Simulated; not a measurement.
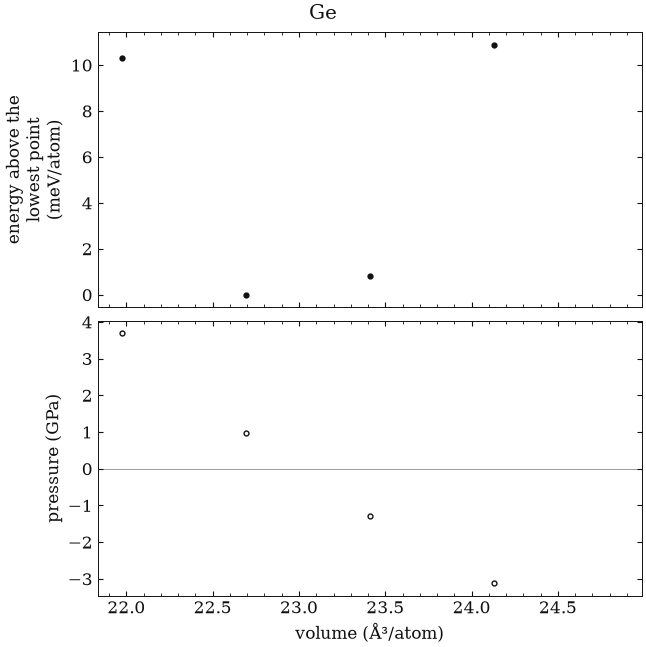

Plotted: energy above the lowest point and pressure against volume for Ge, space group Fd-3m (No. 227) (one of a set of cubic test structures, which need not be the stable phase).

Calculation (development build): equation of state of a cubic crystal from periodic Kohn-Sham density functional theory without spin; pressure corrected for the finite basis. Level: HSE06.

structure type diamond; atoms in cell 2; space group number 227; lattice centring face-centred primitive; k mesh 4×4×4; occupation method Fermi–Dirac; occupation width 0.05 eV; wave cutoff 700 eV; datasets hard PAW; density tolerance 1e-10 eV; bands 18; density cutoff ratio 4; search for lower states default; exchange singularity regularized.

The point at volume 24.84 Å³/atom is left out of the plot. What does the calculation give there?

```json
{"volume (Å³/atom)": "24.84", "energy above the lowest point (meV/atom)": "26.9", "pressure (GPa)": "-3.882"}
```

Limits of the calculation: coarse k-mesh, values are not converged in k; pseudopotentials made with PBE, not this functional.
